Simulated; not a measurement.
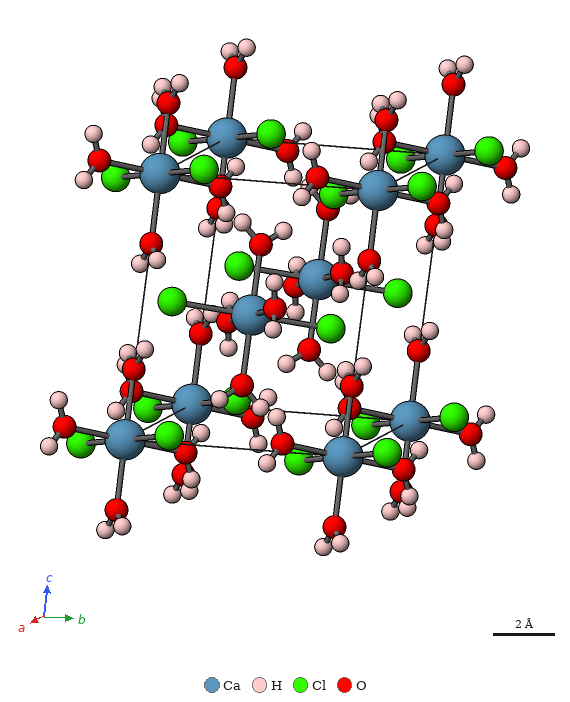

**Figure 1.** The structure as given in the input (ball-and-stick view of the cell of the calculation, seen slightly off an axis).

CaH$_{8}$Cl$_{2}$O$_{4}$: field-gradient calculation (part 1 of 2)

System: CaH$_{8}$Cl$_{2}$O$_{4}$ (P2₁/c, 30 atoms in the cell).
Method: DFT, PBE, plane waves, PAW, spin-polarised.

Some settings of this run were made unusual or wrong on purpose.

**The input**
```yaml
crystal:
  lattice:
    - [6.1387, 0.0, 0.0]
    - [0.0, 7.6669, 0.0]
    - [-3.1899764661, 0.0, 8.3101728084]
  atoms:
    - { symbol: Ca, position: [0.0, 0.0, 0.0] }
    - { symbol: Ca, position: [0.0, 0.5, 0.5] }
    - { symbol: H, position: [0.5774118604, 0.2952085449, 0.3083286854] }
    - { symbol: H, position: [0.4225881396, 0.7952085449, 0.1916713146] }
    - { symbol: H, position: [0.4225881396, 0.7047914551, 0.6916713146] }
    - { symbol: H, position: [0.5774118604, 0.2047914551, 0.8083286854] }
    - { symbol: H, position: [0.41560147, 0.7764094535, 0.0162523782] }
    - { symbol: H, position: [0.58439853, 0.2764094535, 0.4837476218] }
    - { symbol: H, position: [0.58439853, 0.2235905465, 0.9837476218] }
    - { symbol: H, position: [0.41560147, 0.7235905465, 0.5162523782] }
    - { symbol: H, position: [0.1051736806, 0.0657575895, 0.3573585848] }
    - { symbol: H, position: [0.8948263194, 0.5657575895, 0.1426414152] }
    - { symbol: H, position: [0.8948263194, 0.9342424105, 0.6426414152] }
    - { symbol: H, position: [0.1051736806, 0.4342424105, 0.8573585848] }
    - { symbol: H, position: [0.8999075448, 0.933132633, 0.307252653] }
    - { symbol: H, position: [0.1000924552, 0.433132633, 0.192747347] }
    - { symbol: H, position: [0.1000924552, 0.066867367, 0.692747347] }
    - { symbol: H, position: [0.8999075448, 0.566867367, 0.807252653] }
    - { symbol: Cl, position: [0.3003542696, 0.2830816662, 0.0729603035] }
    - { symbol: Cl, position: [0.6996457304, 0.7830816662, 0.4270396965] }
    - { symbol: Cl, position: [0.6996457304, 0.7169183338, 0.9270396965] }
    - { symbol: Cl, position: [0.3003542696, 0.2169183338, 0.5729603035] }
    - { symbol: O, position: [0.3177791977, 0.8075456526, 0.0787975558] }
    - { symbol: O, position: [0.6822208023, 0.3075456526, 0.4212024442] }
    - { symbol: O, position: [0.6822208023, 0.1924543474, 0.9212024442] }
    - { symbol: O, position: [0.3177791977, 0.6924543474, 0.5787975558] }
    - { symbol: O, position: [0.0033402411, 0.9981932315, 0.2646269741] }
    - { symbol: O, position: [0.9966597589, 0.4981932315, 0.2353730259] }
    - { symbol: O, position: [0.9966597589, 0.0018067685, 0.7353730259] }
    - { symbol: O, position: [0.0033402411, 0.5018067685, 0.7646269741] }
kpoints:
  mp_grid: { grid: [4, 3, 3] }
scf:
  occupations: { method: fermi_dirac, width: 0.02 }
  max_iter: 100
hamiltonian:
  xc: pbe
  pseudopotentials: { kind: paw }
output:
  forces: true
  stress: true
  populations: true
  efg:
    quadrupole_moments_barn: { Ca: -0.0408, H: 0.00285783, Cl: -0.08112, O: -0.02558 }
    contact_densities: true
magnetization:
  spin_polarized: true
  initial_magnetization: 7
```

Machine: 1 thread of Arm Neoverse V2, 24 GiB of memory available, shared host.

Command:
```bash
dft run input.yaml --threads 1 --pin off --max-ram 3072MiB --backend cpu --events-out ev --progress --plain --runs-dir out
```

**Output**
```
Engine: dft, aarch64-unknown-linux-gnu
Pseudopotentials: kind: paw
Pseudopotential: Ca, paw, valence charge 10, recommended cutoff 420 eV (normal), Ca.paw
Pseudopotential: H, paw, valence charge 1, recommended cutoff 420 eV (normal), H.paw
Pseudopotential: Cl, paw, valence charge 7, recommended cutoff 420 eV (normal), Cl.paw
Pseudopotential: O, paw, valence charge 6, recommended cutoff 420 eV (normal), O.paw
Functional definition: PBE
  parameter kappa = 0.804
  parameter beta = 0.06672455060314922
  exchange = pbe_x(kappa = kappa, mu = beta*pi^2/3)
  correlation = pbe_c(beta = beta)
Crystal: 30 atoms, lattice volume = 391.117 Å³
Basis set: ecut = 420 eV, 7665 PW (Γ), exchange–correlation on 90×108×120 points (8 copies of the dense FFT grid, shifted against one another)
Bands: 90, of which v1, the nominal top of the filled ones, is band 56 counted from 1 (55 counted from 0)
Symmetry: 4 space group operations
Space group: P21/c (ITA 14), of the structure as read, at distance tolerance 7.3e-5 Å
Magnetic group: BNS 14.75 (UNI 82), of the structure as read, at distance tolerance 7.3e-5 Å
k-points: 14 of 36
Non-local potential: Ca, projectors of the file, l = 0: 3, l = 1: 2, l = 2: 2
Non-local potential: H, projectors of the file, l = 0: 2, l = 1: 1
Non-local potential: Cl, projectors of the file, l = 0: 2, l = 1: 2, l = 2: 2
Non-local potential: O, projectors of the file, l = 0: 2, l = 1: 2, l = 2: 1
PAW form: soft (Blöchl's): semilocal exchange-correlation on the pseudo side does not see the compensation charge
PAW one-centre angular grid: Ca, 110 points (default); XC on 64 Gauss nodes
PAW one-centre angular grid: H, 110 points (default); XC on 64 Gauss nodes
PAW one-centre angular grid: Cl, 110 points (default); XC on 64 Gauss nodes
PAW one-centre angular grid: O, 110 points (default); XC on 64 Gauss nodes
Initial density: superposition of atomic densities (chi_scale 0.1, normalization cell, long waves kept (reshape's long-wave potential 0.04 eV rms))
Starting moments: Σ|m| = 7 μB on 30 of 30 sites
Initial wavefunctions: pseudopotential atomic-orbital guess
Functional: x = pbe(κ = 0.804, μ = 0.2195149727645171), c = pbe(β = 0.06672455060314922)
SCF iter   1: F=—  HF=-12769.384505 eV  |F-HF|=—  |Δ(HF+E_count)|=         —  Δρ=7.27e-2 (↑7.27e-2 ↓5.71e-2)  dr2=1.28e2  dr2_m=2.86e0  M=7.000 μB ∫|m|=7.020 μB  β_m=1.00  ethr=3.10e-3  ⟨swp⟩=10.1  Hψ=14932  notcnv=0  defer=409
preconditioner: auto → Kerker (q_TF=auto, 2.215 Å⁻¹)  [metal: Δε(μ)=0.002 eV  Ē_g=12.065 eV  σ=0.020 eV  W_gap=0.03  n_scr=66 (ndim 8)  ℏωp=16.8 eV  f_vac=0.038  D(μ)=51.13/eV (n_scr^D=758)]
spin=Collinear: Kerker preconditioning applied to the charge; magnetization (m = ρ↑ − ρ↓) channel mixes plain (no charge-response kernel on spin).
SCF iter   2: F=—  HF=-12767.813226 eV  |F-HF|=—  |Δ(HF+E_count)|=         —  Δρ=3.96e-2 (↑2.70e-2 ↓3.96e-2)  dr2=1.41e1  dr2_m=1.92e0  M=0.000 μB ∫|m|=0.530 μB  β_m=0.30  ethr=3.10e-3  ⟨swp⟩=3.7  Hψ=5110  notcnv=0  defer=689
Mixer restart at iter 2: flushing history
preconditioner: auto → Resta (q_TF=auto, 2.215 Å⁻¹)  ε∞=2.8  [insulator: Δε(μ)=4.331 eV  Ē_g=12.655 eV  σ=0.020 eV  W_gap=1.00  n_scr=66 (ndim 8)  ℏωp=16.8 eV  f_vac=0.024  D(μ)=0.00/eV (n_scr^D=0)  ε∞_Penn≈2.8]
spin=Collinear: Resta preconditioning applied to the charge; magnetization (m = ρ↑ − ρ↓) channel mixes plain (no charge-response kernel on spin).
SCF iter   3: F=—  HF=-12765.882255 eV  |F-HF|=—  |Δ(HF+E_count)|=    1.93e0  Δρ=2.70e-2 (↑1.87e-2 ↓2.70e-2)  dr2=5.73e0  dr2_m=9.56e-1  M=0.000 μB ∫|m|=0.413 μB  β_m=0.30  ethr=3.10e-3  ⟨swp⟩=2.4  Hψ=3905  notcnv=0  defer=760
SCF iter   4: F=—  HF=-12764.675325 eV  |F-HF|=—  |Δ(HF+E_count)|=    1.21e0  Δρ=1.46e-2 (↑1.32e-2 ↓1.46e-2)  dr2=7.30e-1  dr2_m=4.85e-1  M=0.000 μB ∫|m|=0.299 μB  β_m=0.30  ethr=3.10e-3  ⟨swp⟩=4.3  Hψ=5251  notcnv=0  defer=725
SCF iter   5: F=—  HF=-12764.753884 eV  |F-HF|=—  |Δ(HF+E_count)|=   7.86e-2  Δρ=9.08e-3 (↑9.08e-3 ↓8.17e-3)  dr2=8.68e-2  dr2_m=2.43e-1  M=0.000 μB ∫|m|=0.225 μB  β_m=0.30  ethr=6.52e-4  ⟨swp⟩=4.7  Hψ=3608  notcnv=0  defer=723
SCF iter   6: F=—  HF=-12764.873534 eV  |F-HF|=—  |Δ(HF+E_count)|=   1.20e-1  Δρ=6.15e-3 (↑6.15e-3 ↓5.85e-3)  dr2=1.56e-2  dr2_m=1.24e-1  M=0.000 μB ∫|m|=0.166 μB  β_m=0.30  ethr=7.75e-5  ⟨swp⟩=3.4  Hψ=3805  notcnv=0  defer=735
SCF iter   7: F=—  HF=-12764.930388 eV  |F-HF|=—  |Δ(HF+E_count)|=   5.69e-2  Δρ=4.30e-3 (↑4.14e-3 ↓4.30e-3)  dr2=2.75e-3  dr2_m=6.30e-2  M=0.000 μB ∫|m|=0.123 μB  β_m=0.30  ethr=1.39e-5  ⟨swp⟩=3.8  Hψ=3873  notcnv=0  defer=734
Mixer restart at iter 7: flushing history
spin-set hold released at iteration 7 (site moments contracting): the magnetisation degrees of freedom join the quasi-Newton model from the next iteration; the mixer history was flushed
SCF iter   8: F=—  HF=-12764.956282 eV  |F-HF|=—  |Δ(HF+E_count)|=   2.59e-2  Δρ=3.06e-3 (↑2.97e-3 ↓3.06e-3)  dr2=1.44e-3  dr2_m=3.23e-2  M=0.000 μB ∫|m|=0.091 μB  β_m=0.65  ethr=2.45e-6  ⟨swp⟩=2.6  Hψ=3807  notcnv=0  defer=738
SCF iter   9: F=—  HF=-12764.985159 eV  |F-HF|=—  |Δ(HF+E_count)|=   2.89e-2  Δρ=1.43e-4 (↑1.43e-4 ↓1.31e-4)  dr2=6.93e-5  dr2_m=5.11e-5  M=0.000 μB ∫|m|=0.008 μB  β_m=0.74  ethr=1.28e-6  ⟨swp⟩=3.5  Hψ=4364  notcnv=0  defer=743
SCF iter  10: F=—  HF=-12764.985403 eV  |F-HF|=—  |Δ(HF+E_count)|=   2.43e-4  Δρ=6.46e-5 (↑6.46e-5 ↓5.16e-5)  dr2=2.78e-5  dr2_m=5.89e-6  M=0.000 μB ∫|m|=0.003 μB  β_m=0.78  ethr=6.19e-8  ⟨swp⟩=2.8  Hψ=4612  notcnv=0  defer=743
SCF iter  11: F=—  HF=-12764.985432 eV  |F-HF|=—  |Δ(HF+E_count)|=   2.94e-5  Δρ=2.66e-5 (↑2.49e-5 ↓2.66e-5)  dr2=7.01e-6  dr2_m=2.35e-7  M=0.000 μB ∫|m|=0.001 μB  β_m=0.71  ethr=2.48e-8  ⟨swp⟩=2.1  Hψ=3296  notcnv=0  defer=743
SCF iter  12: F=—  HF=-12764.985435 eV  |F-HF|=—  |Δ(HF+E_count)|=   2.79e-6  Δρ=4.22e-6 (↑4.22e-6 ↓3.38e-6)  dr2=2.24e-7  dr2_m=1.59e-8  M=0.000 μB ∫|m|=0.000 μB  β_m=0.86  ethr=6.26e-9  ⟨swp⟩=2.0  Hψ=3083  notcnv=0  defer=743
SCF iter  13: F=—  HF=-12764.985435 eV  |F-HF|=—  |Δ(HF+E_count)|=   4.82e-7  Δρ=1.26e-6 (↑8.99e-7 ↓1.26e-6)  dr2=1.49e-8  dr2_m=1.14e-9  M=0.000 μB ∫|m|=0.000 μB  β_m=0.88  ethr=8.93e-11  ⟨swp⟩=15.2  Hψ=16620  notcnv=0
SCF iter  14: F=-12764.985435 eV  HF=-12764.985435 eV  |F-HF|=1.33e-10  |Δ(HF+E_count)|=   1.93e-8  Δρ=3.17e-7 (↑3.17e-7 ↓2.82e-7)  dr2=1.03e-9  dr2_m=7.37e-11  M=0.000 μB ∫|m|=0.000 μB  ethr=1.33e-11  ⟨swp⟩=3.0  Hψ=5275  notcnv=0
SCF 1 converged in 14 iterations: F = -12764.985435 eV  dr2 = 1.03e-9
  greatest PAW one-centre occupation: 0.995 electrons in one spin orbital (limit 2), on the Ca atom at site 1 (counted from 0), in its partial waves of l = 0
```

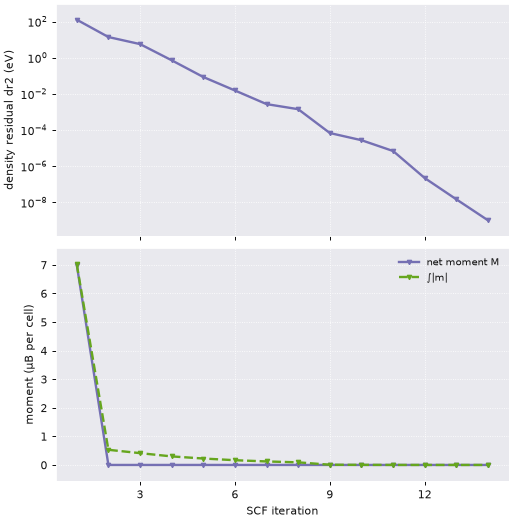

**Figure 2.** Convergence of the self-consistent field: density residual dr2 and magnetic moment against the SCF iteration. The residual falls at every step. The net moment goes from 7.0 to 0.0 μB per cell, and ∫|m| falls to zero.

```
WARN: the starting moments were not kept: the SCF closed with an absolute magnetisation of 1.0e-5 μB, where they sum to 7 μB in size (30 sites). That is at most 0.1 of that sum. Measured as dr2_m measures the in/out step, that magnetisation stands 5.9e-12 eV from none, at or under the dr2_threshold of 1.0e-7 eV: it is no larger than a step whose dr2_m would equal this threshold. The system may hold no moment; this SCF shows only that its start led to no more than that. To try another start: raise the starting moments (crystal.atoms[].spin, magnetization.per_species, magnetization.initial_magnetization, or on a non-collinear deck that types none of these the spinor_matrix: blocks that start its atoms; where the total moment is fixed, keep their sum and leave initial_magnetization as it is; typed ones take the place of any that the run laid by itself, positive ones on a crystal's lanthanoids without a Hubbard term where scf.initial_density.shell_occupations: [] is typed) or, if the notice of its spin-set hold's release reads "site moments contracting" or "site moments show no strong build", lengthen the hold (scf.mixing.spin_hold: { on: { confirm: 4 } }). Each may lead to a state that holds a moment. A second SCF, from the converged charge density, with the starting moments and any scf.initial_density.shell_occupations laid on it anew, would have followed, and was not run: the deck does not ask for one (magnetization.retry_lost_moments is false, the default). To let it run, set magnetization.retry_lost_moments: true and run the deck again, where that key's refused combinations let it; where memory then withholds it, that run's warning says so.
SCF converged after 14 iterations
Magnetization: 0.0000 μB (56.0000 up, 56.0000 down)
Absolute magnetization: 0.0000 μB (∫|ρ↑−ρ↓|, with the PAW one-centre terms)
Spin contamination: 0.0000 ħ² per cell (⟨S²⟩ above its minimum at these occupations)
Per-site moments (μB) at R_I (Å): [(5.0205432778495406e-8, 0.9668613584304908), (5.020543274327222e-8, 0.966861358430491), (-2.4135255100892423e-8, 0.4060695822543758), (-2.4135255077836017e-8, 0.4060695822543756), (-2.413525507825433e-8, 0.4060695822543755), (-2.4135255076409194e-8, 0.40606958225437556), (-2.5216603337212127e-8, 0.4056720650081752), (-2.5216603340236928e-8, 0.40567206500817543), (-2.521660333307653e-8, 0.4056720650081753), (-2.5216603335288505e-8, 0.4056720650081752), (-3.0842352482399496e-8, 0.4063971509954819), (-3.084235248511513e-8, 0.4063971509954817), (-3.084235250562522e-8, 0.4063971509954816), (-3.084235249351626e-8, 0.40639715099548185), (-1.645679895785277e-8, 0.4059730287179711), (-1.645679896889892e-8, 0.4059730287179713), (-1.6456798941324514e-8, 0.40597302871797153), (-1.6456798939529665e-8, 0.40597302871797103), (-1.014655097399304e-6, 0.8977733132042197), (-1.0146550974190918e-6, 0.8977733132042197), (-1.0146550974334906e-6, 0.8977733132042195), (-1.0146550973844742e-6, 0.8977733132042197), (1.6819576640111386e-8, 0.4056720650081752), (1.6819576639770445e-8, 0.40567206500817543), (1.681957662363439e-8, 0.4056720650081753), (1.6819576641676756e-8, 0.4056720650081752), (4.6635456510039665e-8, 0.4059730287179711), (4.663545649318068e-8, 0.4059730287179713), (4.663545652492207e-8, 0.40597302871797153), (4.6635456481229064e-8, 0.40597302871797103)]
Free energy (F): -12764.985435 eV
Harris-Foulkes:  -12764.985435 eV  (|F-HF|=1.33e-10)
Internal energy: -12764.985435 eV  (E = F + TS)
E sigma→0 (E₀):  -12764.985435 eV
Fermi energy:    1.828724 eV
--- Per-component energies (eV) ---
  E_band       = -1037.740425
  E_kinetic    = 2824.392821
  E_local      = -7742.771465  (includes V_loc(G=0)·N_el)
  E_nonlocal   = 653.692098
  E_hartree    = 2704.869594
  E_xc         = -1432.620704
  E_vxc        = -1762.842698  (∫ρ·V_xc dr)
  E_paw        = -5633.195823  (= ΣΔE_a)
  E_vpaw       = -419.951361  (= ΣTr[D̂ρ^β])
  E_aug_tail   = 0.001543  (compensation charges beyond the density's cutoff)
  E_ewald      = -4139.353499
  E_smearing   = -0.000000  (= −TS)
  E_closure    = -0.000000  (closes the sum)
  Σ components = -12764.985435   (vs F -12764.985435, Δ=0.00e0)
--- Forces (eV/Å), atoms counted from 1 ---
  atom   1  Ca     0.00000000     0.00000000     0.00000000
  atom   2  Ca     0.00000000     0.00000000     0.00000000
  atom   3  H     -0.01479634    -0.00184934     0.00435617
  atom   4  H      0.01479634    -0.00184934    -0.00435617
  atom   5  H      0.01479634     0.00184934    -0.00435617
  atom   6  H     -0.01479634     0.00184934     0.00435617
  atom   7  H      0.00267936    -0.00051634     0.01733019
  atom   8  H     -0.00267936    -0.00051634    -0.01733019
  atom   9  H     -0.00267936     0.00051634    -0.01733019
  atom  10  H      0.00267936     0.00051634     0.01733019
  atom  11  H      0.00695544     0.00239730     0.00144286
  atom  12  H     -0.00695544     0.00239730    -0.00144286
  atom  13  H     -0.00695544    -0.00239730    -0.00144286
  atom  14  H      0.00695544    -0.00239730     0.00144286
  atom  15  H     -0.00405662    -0.00596193    -0.00204501
  atom  16  H      0.00405662    -0.00596193     0.00204501
  atom  17  H      0.00405662     0.00596193     0.00204501
  atom  18  H     -0.00405662     0.00596193    -0.00204501
  atom  19  Cl     0.00167069     0.00185633     0.00195548
  atom  20  Cl    -0.00167069     0.00185633    -0.00195548
  atom  21  Cl    -0.00167069    -0.00185633    -0.00195548
  atom  22  Cl     0.00167069    -0.00185633     0.00195548
  atom  23  O     -0.01595837     0.00861012    -0.01527373
  atom  24  O      0.01595837     0.00861012     0.01527373
  atom  25  O      0.01595837    -0.00861012     0.01527373
  atom  26  O     -0.01595837    -0.00861012    -0.01527373
  atom  27  O      0.00292362     0.00102644    -0.00154699
  atom  28  O     -0.00292362     0.00102644     0.00154699
  atom  29  O     -0.00292362    -0.00102644     0.00154699
  atom  30  O      0.00292362    -0.00102644    -0.00154699
  max |Σ_I F_I| component: 1.17e-17 eV/Å
--- Stress (GPa, compression-positive) ---
        0.448022      -0.000000       0.099022
       -0.000000       0.726103      -0.000000
        0.099022      -0.000000       0.481002
  P = ⅓ Tr σ = 0.5517 GPa (5.517 kbar)
```

Timing: the run behind this (30 atoms in its input) took 1.8 min (wall time) on one thread of Arm Neoverse V2. The machine was shared with other jobs. The program was a development build.
